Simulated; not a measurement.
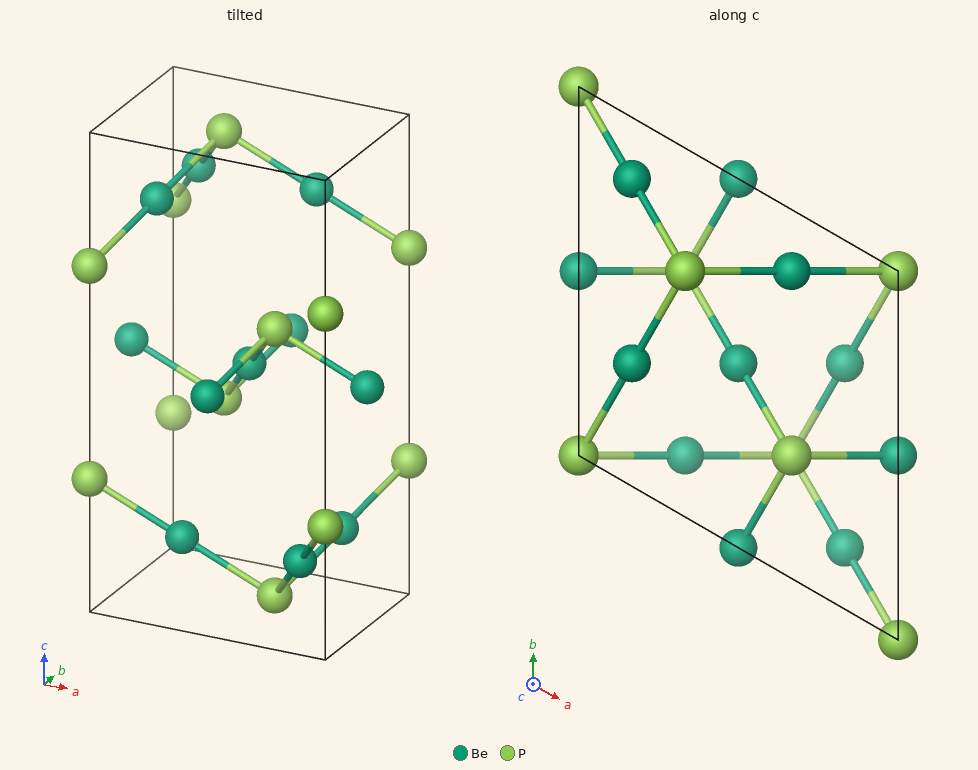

The figure gives a ball-and-stick picture of the atoms, viewed slightly off an axis and along the c axis. The lines enclose the conventional unit cell; boundary atoms appear with their images. Cell: a = 6.10 Å, b = 6.10 Å, c = 9.02 Å, α = 90.00°, β = 90.00°, γ = 120.00°.

Source of the structure: a structure type filled with these elements by a generator (whether the compound takes this form wasn't checked). Earlier steps of the study may have refined or changed the cell and positions. It was run through an electronic-structure code as a DFT input.

### Caption:

It has the composition Be$_{3}$P$_{2}$. The lattice is rhombohedral (trigonal R) and the space group R-3m (No. 166). Cell content 9 Be, 6 P; Z = 3. Each Be atom has two P in a linear arrangement at about 2.0 Å around it. Around each P lie three Be in a trigonal pyramidal arrangement at about 2.0 Å. The contacts within bonding distance build Be3P2 layers parallel to (001).

Level of theory and settings: DFT PBE, scalar-relativistic, plane waves, PAW, an energy cutoff of 420 eV, k-points about 0.23 Å⁻¹ apart, Gaussian smearing of 0.02 eV, no spin polarisation.

### How large a gap does the method give, if there is one?

A semiconductor at this level, with a gap of 1.13 eV, direct.

### State the Bader charges by element.

Be +1.57 e; P -2.35 e.

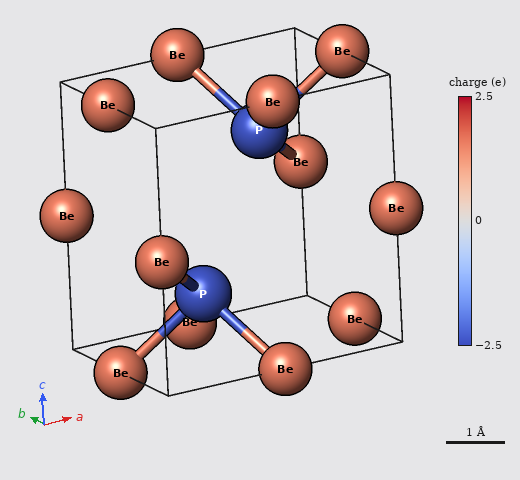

The atoms coloured by those charges. The run's cell of 5 atoms is drawn, so axes and origin can differ from the first picture.

### Is this the optimised geometry for these settings?

Yes. All forces vanish to within 0.01 eV/Å. The pressure is 0.0 GPa, close to zero.

Run time: the PBE single point behind this (5 atoms in its input) took 72 s of wall time on one thread of Arm Neoverse V2, with a peak memory of 0.35 GiB. Launch command: `dft run input.yaml --threads 1 --pin off --max-ram 2048MiB --backend cpu --events-out ev --progress --plain --runs-dir out`. The host was shared, so the time is rough. The program was a development build.
